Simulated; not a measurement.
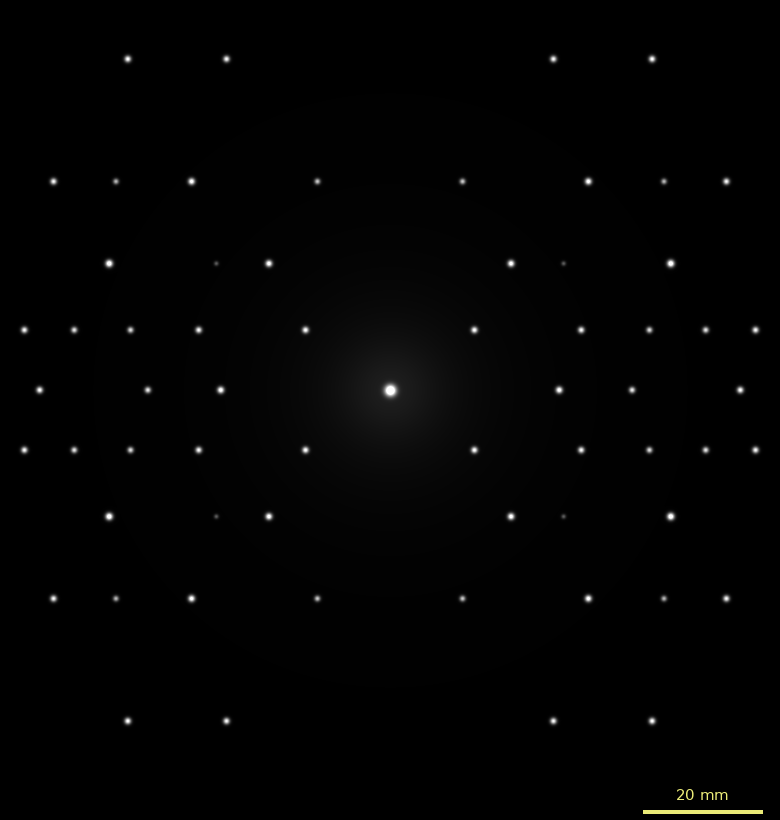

Simulated X-ray rotation photograph: Cu Kα radiation (λ = 1.5418 Å), cylindrical film of radius 57.3 mm unrolled, rotation axis vertical and normal to the beam, kinematic intensities without Lorentz or polarisation factors, the film spanning ±63° about the beam; spots down to d = 1.49 Å.

> What lattice repeat along the rotation axis do the layer lines give?

The first layer line lies 10.2 mm from the equator, so tan ν = 0.177, sin ν = 0.175 and the period is λ/sin ν = 8.83 Å. Further lines follow at 21.4, 35.2, 55.9 mm.

The crystal is TaO2, space group Fd-3m (No. 227), a = 8.828 Å. Structure: coordinates from a relaxation with the program, DFT PBE, scalar-relativistic, plane waves, PAW; the starting structure was generated, so it need not be a known form of this composition.

> About which axis was it rotated?

About [001] (or an equivalent direction), whose length in the conventional cell is 8.828 Å.

Timing: the PBE cell relaxation behind this (6 atoms in its input) took 28 s of wall time on one thread of Arm Neoverse V1, with a peak memory of 0.47 GiB. The host was shared, so the time is rough. The program was a development build.
